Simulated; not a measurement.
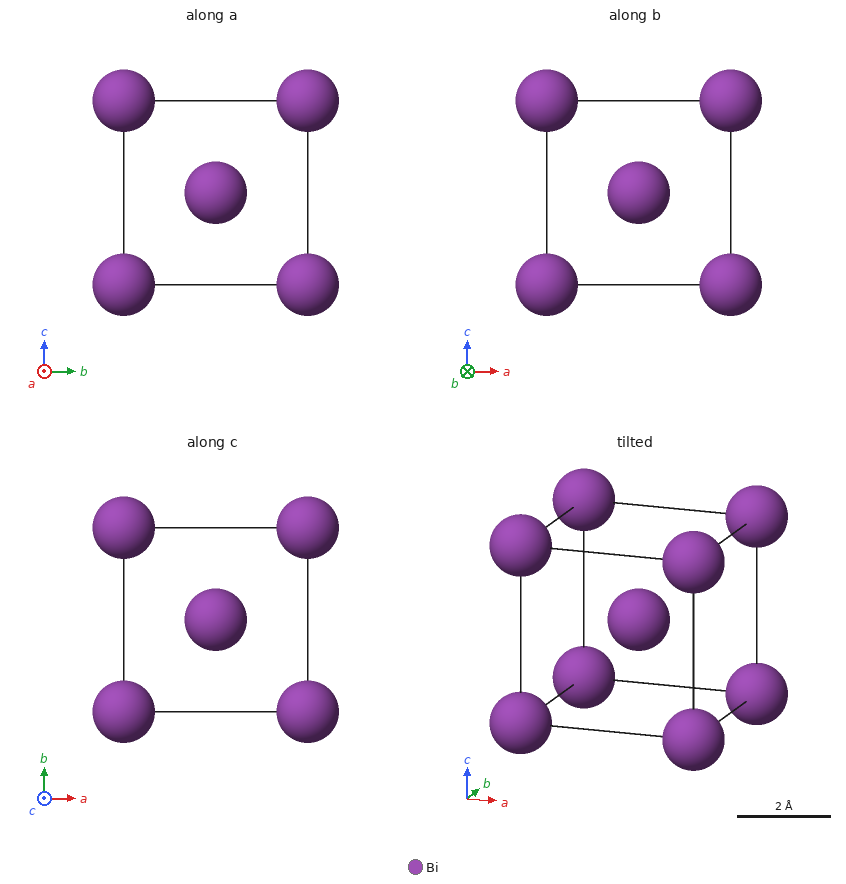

Spheres-only drawing of the structure, looking along the a axis, along the b axis, along the c axis and slightly off an axis. Thin lines show the conventional unit cell, with boundary atoms drawn in all their periodic places.

Lattice parameters: a = 3.9773 Å, b = 3.9773 Å, c = 3.9773 Å, α = 90.000°, β = 90.000°, γ = 90.000°.

> Record the structure as a CIF with its space group and independent sites.

```cif
data_structure
_symmetry_space_group_name_H-M 'I m -3 m'
_symmetry_Int_Tables_number 229
_cell_length_a 3.9773
_cell_length_b 3.9773
_cell_length_c 3.9773
_cell_angle_alpha 90.000
_cell_angle_beta 90.000
_cell_angle_gamma 90.000
_cell_volume 62.92
loop_
_atom_site_label
_atom_site_type_symbol
_atom_site_symmetry_multiplicity
_atom_site_Wyckoff_symbol
_atom_site_fract_x
_atom_site_fract_y
_atom_site_fract_z
_atom_site_occupancy
Bi1 Bi 2 a 0.0000 0.0000 0.0000 1
```

The model was built from a structure type filled with this element by a generator (whether the element takes this form wasn't checked). The cell was then set to another volume. A calculation with the program used it as input.

Time and hardware: the r2SCAN single point behind this took 1.4 s (wall time) on 2 threads (processor not recorded). The program was a development build.
